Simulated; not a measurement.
Run report: PrTe, single-point calculation (part 1 of 2)

- system: PrTe (Fm-3m, 4 atoms in the cell)
- method: DFT PBE+U, scalar-relativistic, plane waves, PAW, Ueff = 4 eV on Pr atom 1 f; Ueff = 4 eV on Pr atom 3 f

The structure was built on a prototype by a generator; it need not be a known phase. The run did not end well. It belongs to a series of runs on one base structure; here: total moment locked. Figures and captions count atoms from 1; the log counts them from 0 in places.

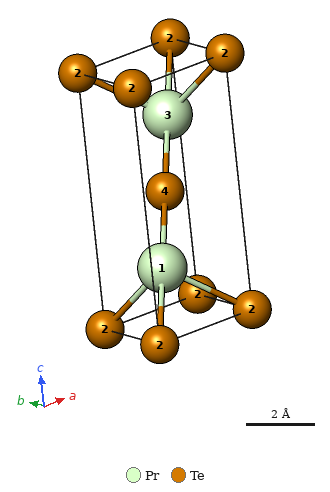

Fig. 1: The structure (ball-and-stick view of the reduced cell, seen slightly off an axis; atoms are numbered from 1 in the order of the input). Near neighbours in the crystal (not all of them lie inside the picture): Pr has 6 Te at 3.16 Å; Te has 6 Pr at 3.16 Å.

Input:
```yaml
crystal:
  lattice:
    - [0.0, 3.15860083, 3.15860083]
    - [3.15860083, 0.0, 3.15860083]
    - [6.31720166, 6.31720166, 0.0]
  atoms:
    - { symbol: Pr, position: [0.5, 0.5, 0.25], spin: 1.5 }
    - { symbol: Te, position: [0.0, 0.0, 0.0] }
    - { symbol: Pr, position: [0.5, 0.5, 0.75], spin: 1.5 }
    - { symbol: Te, position: [0.0, 0.0, 0.5] }
basis:
  ecutwfc: 420
  ecutrho_ratio: 4
kpoints:
  mp_grid: { grid: [5, 5, 5] }
hamiltonian:
  xc: pbe
  hubbard:
    sites:
      - { site: 0, l: f, u_eff: 4.0, starting_ns: [{ spin: up, occupation_matrix: s0up }, { spin: down, occupation_matrix: s0down }] }
      - { site: 2, l: f, u_eff: 4.0, starting_ns: [{ spin: up, occupation_matrix: s2up }, { spin: down, occupation_matrix: s2down }] }
    occupation_matrices:
      s0up:
        matrix:
          - [0.02046, 0.00159, 0.01196, -0.01404, 0.0, 0.00021, -0.0097]
          - [0.00159, 0.22312, -0.15664, -0.29864, 0.0, 0.15371, 0.11982]
          - [0.01196, -0.15664, 0.52944, -0.11437, 0.0, -0.14781, -0.40599]
          - [-0.01404, -0.29864, -0.11437, 0.76475, 0.0, -0.20002, 0.10194]
          - [0.0, 0.0, 0.0, 0.0, 0.02, 0.0, 0.0]
          - [0.00021, 0.15371, -0.14781, -0.20002, 0.0, 0.13852, 0.1143]
          - [-0.0097, 0.11982, -0.40599, 0.10194, 0.0, 0.1143, 0.34372]
      s0down:
        matrix:
          - [0.02, 0.0, 0.0, 0.0, 0.0, 0.0, 0.0]
          - [0.0, 0.02, 0.0, 0.0, 0.0, 0.0, 0.0]
          - [0.0, 0.0, 0.02, 0.0, 0.0, 0.0, 0.0]
          - [0.0, 0.0, 0.0, 0.02, 0.0, 0.0, 0.0]
          - [0.0, 0.0, 0.0, 0.0, 0.02, 0.0, 0.0]
          - [0.0, 0.0, 0.0, 0.0, 0.0, 0.02, 0.0]
          - [0.0, 0.0, 0.0, 0.0, 0.0, 0.0, 0.02]
      s2up:
        matrix:
          - [0.02046, 0.00159, 0.01196, -0.01404, 0.0, 0.00021, -0.0097]
          - [0.00159, 0.22312, -0.15664, -0.29864, 0.0, 0.15371, 0.11982]
          - [0.01196, -0.15664, 0.52944, -0.11437, 0.0, -0.14781, -0.40599]
          - [-0.01404, -0.29864, -0.11437, 0.76475, 0.0, -0.20002, 0.10194]
          - [0.0, 0.0, 0.0, 0.0, 0.02, 0.0, 0.0]
          - [0.00021, 0.15371, -0.14781, -0.20002, 0.0, 0.13852, 0.1143]
          - [-0.0097, 0.11982, -0.40599, 0.10194, 0.0, 0.1143, 0.34372]
      s2down:
        matrix:
          - [0.02, 0.0, 0.0, 0.0, 0.0, 0.0, 0.0]
          - [0.0, 0.02, 0.0, 0.0, 0.0, 0.0, 0.0]
          - [0.0, 0.0, 0.02, 0.0, 0.0, 0.0, 0.0]
          - [0.0, 0.0, 0.0, 0.02, 0.0, 0.0, 0.0]
          - [0.0, 0.0, 0.0, 0.0, 0.02, 0.0, 0.0]
          - [0.0, 0.0, 0.0, 0.0, 0.0, 0.02, 0.0]
          - [0.0, 0.0, 0.0, 0.0, 0.0, 0.0, 0.02]
    ns_hold: { iters: 8 }
scf:
  occupations: { method: gaussian, width: 0.05 }
  lower_state_search: "off"
  max_iter: 150
output:
  forces: true
  stress: true
  eigenvalues: true
  populations: true
  hubbard: { sites: [{ site: 0, l: f }, { site: 2, l: f }] }
magnetization:
  spin_polarized: true
  initial_magnetization: 3.0
  spin_locking: { lock_magnetization: hard }
```

Launch command:
```bash
dft run input.yaml --threads 4 --pin off --max-ram 6144MiB --backend cpu --events-out ev --progress --plain --runs-dir out
```

The program's output:
```
Warning: crystal.symmetry: narrowed to the stabiliser of the occupation matrices — unitary ops 24 → 4; lowered by the specified shells (site 0, l: f), (site 2, l: f); largest admitted image defect 2.2e-16, smallest excluded 8.8e-2 — at a splitting's scale: the group the occupation matrices' own texture admits
Warning: output.stress: scf.convergence.dr2_threshold = 1e-7 eV (the SCF's general default) is looser than the 4e-10 eV advised for a printed stress (1e-10 eV for each atom of the cell: 4). What an SCF threshold leaves in a stress goes as its square root, and in the free energy as the threshold itself, and one threshold admits the most on a small cell: of the crystals measured, under no hybrid functional and no lock of the moments, on runs that ended without the residual-converged pass, on stresses that held no estimate of that error, the worst erred by over 100 MPa in a component at 1e-7 eV an atom and by under 5 at 1e-10. Set scf.convergence.dr2_threshold to 4e-10 eV or tighter. The threshold is an SCF's pass mark: one that does not reach it within its budget of iterations ends unconverged, or closes short of it on a stop that the run arms, and scf.convergence.dr2_threshold's page says what that costs each kind of run
Pr: projections on atomic orbitals take those of the free atom [Kr 4d10] 4f3 5s2 5p6 5d0 6s2, of charge +0.00 (hamiltonian.pseudopotentials.projection_atoms); the dataset's partial waves leave at most 1.4e-3 of an orbital's norm unspanned inside its sphere
Te: projections on atomic orbitals take those of the free atom [Kr] 4d10 5s2 5p4, of charge +0.00 (hamiltonian.pseudopotentials.projection_atoms); the dataset's partial waves leave at most 7.8e-6 of an orbital's norm unspanned inside its sphere
band count auto-derived: 46, from the close of a first SCF at 37 (N_el = 58.0; filled up to band 31; 37 by the electrons, moments and atoms)
Engine: dft, aarch64-unknown-linux-gnu
Pseudopotentials: kind: paw
Pseudopotential: Pr, paw, valence charge 13, recommended cutoff 420 eV (normal), Pr.paw
Pseudopotential: Te, paw, valence charge 16, recommended cutoff 420 eV (normal), Te.paw
Functional definition: PBE
  parameter kappa = 0.804
  parameter beta = 0.06672455060314922
  exchange = pbe_x(kappa = kappa, mu = beta*pi^2/3)
  correlation = pbe_c(beta = beta)
Crystal: 4 atoms, lattice volume = 126.050 Å³
Basis set: ecut = 420 eV, 2467 PW (Γ), exchange–correlation on 60×60×120 points (8 copies of the dense FFT grid, shifted against one another)
Bands: 37, of which v1, the nominal top of the filled ones, is band 29 counted from 1 (28 counted from 0)
Symmetry: 4 space group operations
k-points: 63 of 125
Non-local potential: Pr, projectors of the file, l = 0: 3, l = 1: 2, l = 2: 2, l = 3: 3
Non-local potential: Te, projectors of the file, l = 0: 2, l = 1: 2, l = 2: 2, l = 3: 2
PAW form: soft (Blöchl's): semilocal exchange-correlation on the pseudo side does not see the compensation charge
PAW one-centre angular grid: Pr, 590 points (default); XC on 64 Gauss nodes
PAW one-centre angular grid: Te, 590 points (default); XC on 64 Gauss nodes
Initial density: superposition of atomic densities (chi_scale 0.1, normalization cell, long waves kept (reshape's long-wave potential 0.00 eV rms))
Starting moments: Σ|m| = 3 μB on 2 of 4 sites
Initial wavefunctions: pseudopotential atomic-orbital guess
Functional: x = pbe(κ = 0.804, μ = 0.2195149727645171), c = pbe(β = 0.06672455060314922)
```

Timing: the run behind this (4 atoms in its input) was stopped at its time limit after 3.2 min of wall time on 4 threads of Arm Neoverse N1, with a peak memory of 1.3 GiB. The host was shared, and the program was a development build.
